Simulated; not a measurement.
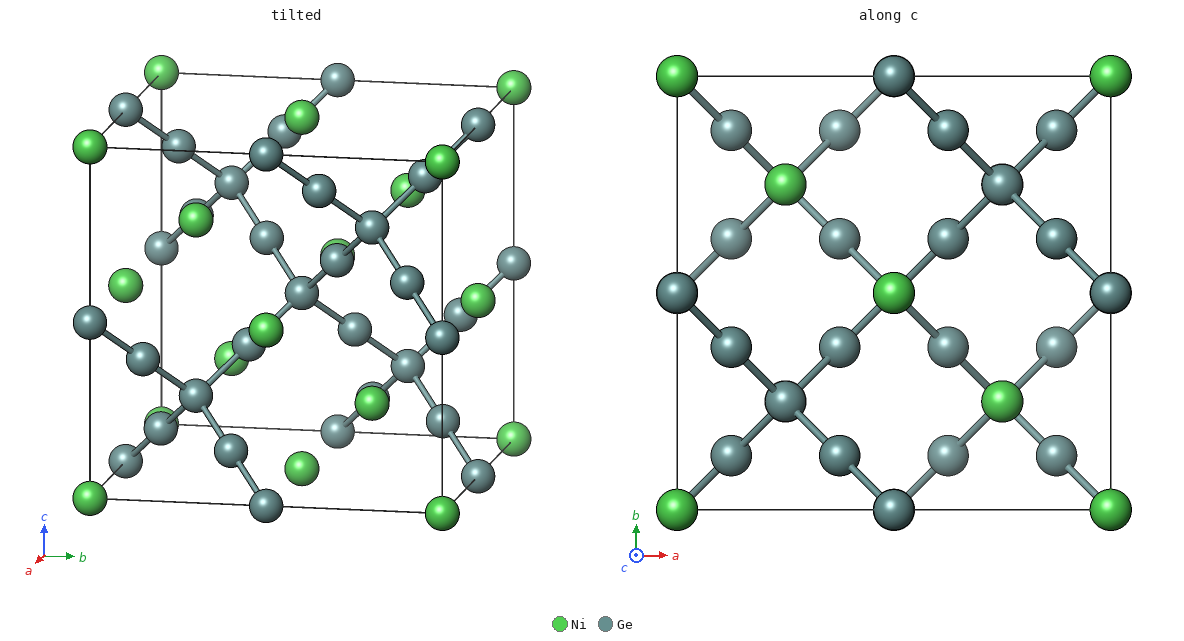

Ball-and-stick model, viewed slightly off an axis and along the c axis. The lines enclose the conventional unit cell; boundary atoms appear with their images. Cell: a = 11.12 Å, b = 11.12 Å, c = 11.12 Å, α = 90.00°, β = 90.00°, γ = 90.00°.

The structure comes from a random cell made by a generator, so it need not be a real form of the compound. Earlier steps of the study, as a rule a relaxation of our own, may have changed the cell and positions, so they can lie some per cent off the listed ones. A calculation with the program used it as input.

Q: Summary of the structure:

A: Chemical formula NiGe$_{3}$. The atoms follow space group Fd-3m (No. 227); the Bravais lattice is face-centred cubic. It has 32 atoms to the cell (8 Ni, 24 Ge). Ge takes two kinds of site: 16d with two Ge in a linear arrangement at about 2.4 Å; 8b with four Ge in a tetrahedral arrangement at about 2.4 Å. The bonds build a three-dimensional framework; Ni atoms get no bond from the drawing's distance rule.

Theory: DFT PBE, scalar-relativistic, plane waves, PAW. Numerical settings: wavefunction cutoff 420 eV, k-points about 0.16 Å⁻¹ apart, Gaussian smearing of 0.1 eV, collinear spins.

Q: Which atoms carry magnetic moments in this run, and how do they order?

A: The state reached is ferromagnetic. Sizes: Ni 1.3 μB; net moment 2.6 μB in the run's cell of 8 atoms.

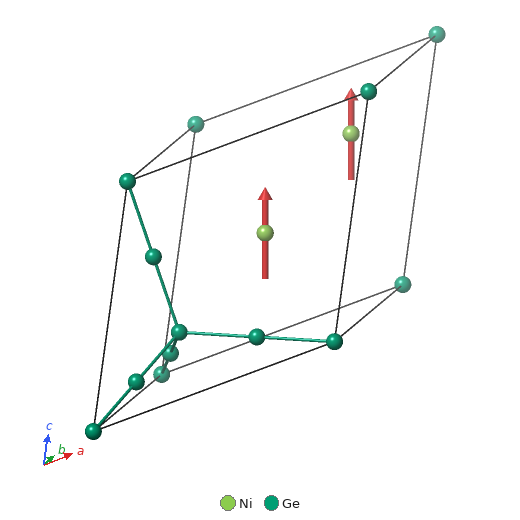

Site moments above 0.25 μB as arrows, small induced ones on non-metal atoms left out (red along the largest or up, blue against, purple across). The run's cell of 8 atoms is drawn, so axes and origin can differ from the first picture.

Q: Is the electronic structure metallic or gapped?

A: No gap: in this calculation bands cross the Fermi level.

Q: How charged are the atoms, by the Bader scheme?

A: Ni +0.08 e; Ge -0.03 e.

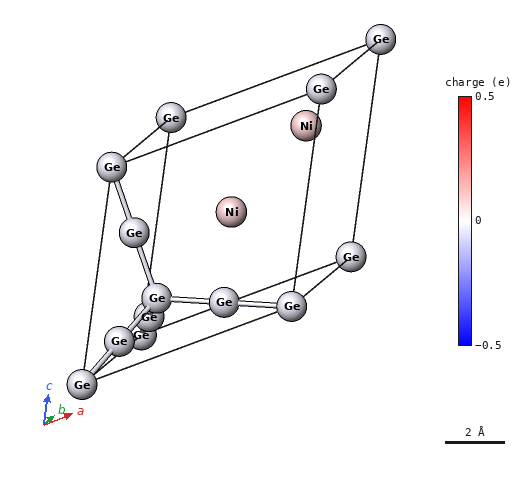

The atoms coloured by those charges. The run's cell of 8 atoms is drawn, so axes and origin can differ from the first picture.

Q: Has the structure come to rest?

A: Yes. All forces vanish to within 0.01 eV/Å. The pressure is 0.0 GPa, close to zero.

The PBE single point behind this (8 atoms in its input) took 14 min of wall time on one thread of Arm Neoverse V1, with a peak memory of 2.1 GiB. Command: `dft run input.yaml --threads 1 --pin off --max-ram 2560MiB --backend cpu --events-out ev --progress --plain --runs-dir out`. The host was shared with other jobs. The program was a development build.
